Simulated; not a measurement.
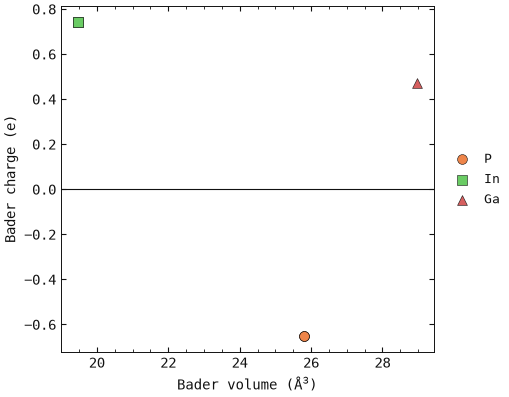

Bader charges of the atoms (positive: electrons lost), against the volumes of their basins.

System: In₂GaP₃, space group P6/mmm (No. 191), 6 atoms in the cell.

```
In Ga P
1.0
     6.47820    0.00000    0.00000
    -3.23910    5.61029    0.00000
     0.00000    0.00000    3.99772
In Ga P
2 1 3
Direct
  0.66667 0.33333 0.00000
  0.33333 0.66667 0.00000
  0.00000 0.00000 0.00000
  0.50000 0.00000 0.50000
  0.00000 0.50000 0.50000
  0.50000 0.50000 0.50000
```

Level of theory: DFT PBE, scalar-relativistic, plane waves, PAW, no spin polarisation, 6×6×10 k mesh, 420 eV cutoff, Gaussian smearing of 0.1 eV.

Question: What are the charges by element?

Answer: The Bader charges are In +0.74 e, Ga +0.47 e and P −0.65 e. Summed over the cell, In gives up most (1.5 e) and P takes most (2.0 e).

Question: Which atoms take the most room?

Answer: Ga has the largest basins, 29.0 Å³ on average, and In the smallest, 19.5 Å³.

The structure is an invented one, so it need not be a known or stable phase.

Timing: the PBE single point behind this (6 atoms in its input) took 87 s of wall time on one thread of Arm Neoverse V1, with a peak memory of 0.68 GiB. The command was `dft run input.yaml --threads 1 --pin off --max-ram 2560MiB --backend cpu --events-out ev --progress --plain --runs-dir out`. The host was shared, and the program was a development build.
